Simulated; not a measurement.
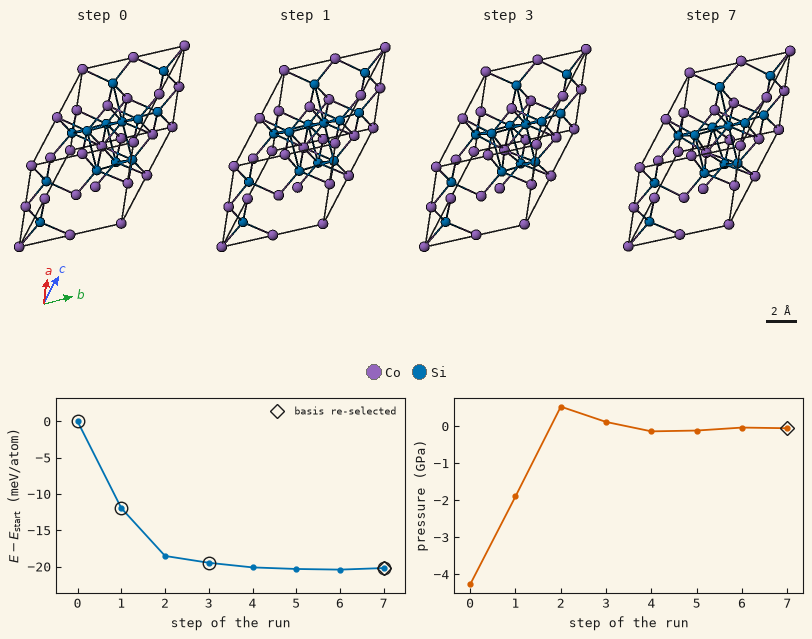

Frames of a relaxation of a crystal of Co8Si13 (a generated structure, set up in P1) (coarse preliminary run), marked on the history of the run. Style: ball-and-stick. Shown: the cell of the calculation, reduced to other axes (origin shifted), from a free direction. Lengths and directions refer to the drawn axes.

Case: 3 of 16 Si atoms taken out at random.

Level of theory: DFT PBE, scalar-relativistic, plane waves, PAW.

Input
```yaml
crystal:
  lattice:
    - [5.3598438608, 0.0, 5.3598438608]
    - [5.3598438608, 5.3598438608, 0.0]
    - [0.0, 5.3598438608, 5.3598438608]
  atoms:
    - { symbol: Co, position: [0.9996072327, 0.9970884385, 0.5035006309], spin: 3.0 }
    - { symbol: Co, position: [0.0061093023, 0.4964755139, 0.499918353], spin: 3.0 }
    - { symbol: Co, position: [0.4975077664, 0.0015092334, 0.5022266209], spin: 3.0 }
    - { symbol: Co, position: [0.4965949047, 0.496806775, 0.5047449773], spin: 3.0 }
    - { symbol: Co, position: [0.9963279591, 0.9964144659, 0.0012135587], spin: 3.0 }
    - { symbol: Co, position: [0.002364798, 0.4949229248, 0.9991104946], spin: 3.0 }
    - { symbol: Co, position: [0.4950925657, 0.9992484257, 0.0041905236], spin: 3.0 }
    - { symbol: Co, position: [0.5008291859, 0.4964711052, 0.9998372932], spin: 3.0 }
    - { symbol: Si, position: [0.1281960912, 0.6205762133, 0.1273325011] }
    - { symbol: Si, position: [0.6226140062, 0.1297886928, 0.1240679089] }
    - { symbol: Si, position: [0.6208412042, 0.6293094975, 0.1232853037] }
    - { symbol: Si, position: [0.1298500345, 0.1201113904, 0.6252083433] }
    - { symbol: Si, position: [0.1301357866, 0.6227531777, 0.6232716625] }
    - { symbol: Si, position: [0.6245986318, 0.6314961622, 0.6224857225] }
    - { symbol: Si, position: [0.3738210773, 0.378956267, 0.3726710754] }
    - { symbol: Si, position: [0.3771346033, 0.8790547258, 0.3733914591] }
    - { symbol: Si, position: [0.8743606483, 0.3751967193, 0.3749013344] }
    - { symbol: Si, position: [0.8766514296, 0.8731652801, 0.3696153462] }
    - { symbol: Si, position: [0.3727569746, 0.3748713861, 0.8760760133] }
    - { symbol: Si, position: [0.8750105825, 0.3734578248, 0.8771228135] }
    - { symbol: Si, position: [0.8735458919, 0.8746708636, 0.8738233085] }
  symmetry: { detect: false }
basis:
  ecutwfc: 420
kpoints:
  mp_grid: { grid: [2, 2, 2], shift: [0.5, 0.5, 0.5] }
hamiltonian:
  xc: pbe
scf:
  occupations: { method: gaussian, width: 0.1 }
  lower_state_search: "off"
output:
  forces: true
  stress: true
  eigenvalues: true
  populations: true
magnetization:
  spin_polarized: true
relax:
  adjacent_minimum: "off"
  f_tol: 0.04
  max_steps: 50
  cell: { stress_tol: 0.3 }
```

Command:
```bash
dft run input.yaml --threads 4 --pin off --max-ram 9216MiB --backend cpu --events-out ev --progress --plain --runs-dir out
```

Q: What happens along the run?

A: Over 6 accepted moves (7 points after the start) the energy falls by 20.2 meV per atom. The largest force component goes from 0.57 to 0.027 eV/Å. Pressure: −4.27 GPa at the start and −0.05 GPa at the end. At 1 point the geometry stayed and the basis and grid were re-selected for the new cell (energy shift of 0.2 meV per atom at most each time). The largest move relative to the cell is that of Co8, 0.32 Å along [−1 −1 −1]. By element the largest moves are Co 0.32 Å, Si 0.11 Å. The volume changes by −4.5 %, with a 7.580 → 7.364 Å (−2.8 %), b 7.580 → 7.446 Å (−1.8 %), c 7.580 → 7.449 Å (−1.7 %), α 60.0° → 60.9°, β 60.0° → 60.8°, γ 60.0° → 60.8°. Some distances before and after: Co8–Si10 2.269 → 2.487 Å, Si14–Si20 2.707 → 2.576 Å, Si9–Si21 2.724 → 2.608 Å, Si13–Si20 2.704 → 2.601 Å. Bond angles that change, for instance: Si18–Co5–Si21 110.5° → 107.2°, Si9–Co5–Si21 72.1° → 68.9°, Si9–Co5–Si10 112.0° → 108.8°. The space group (tolerance 0.01 Å) goes from P1 (No. 1) to Cm (No. 8). The program noted that the starting moments weren't kept. Energy changes below include the shifts from bases selected anew. From step 0 to 1: Co8 moves most (0.04 Å), volume −2.1 %, energy −11.9 meV per atom. From step 1 to 3: Co8 moves most (0.15 Å), volume −2.2 %, energy −7.5 meV per atom. From step 3 to 7: Co8 moves most (0.13 Å), volume −0.2 %, energy −0.7 meV per atom.

Limits of the set-up: the k-point mesh may be coarse for a cell with partly filled bands.

Timing: a run of the PBE cell relaxation behind this (21 atoms in its input) took 2.5 min on 4 threads of Intel Xeon Platinum 8375C (Ice Lake), with a peak memory of 1.3 GiB. The host was shared, so the time is rough. The program was a development build.
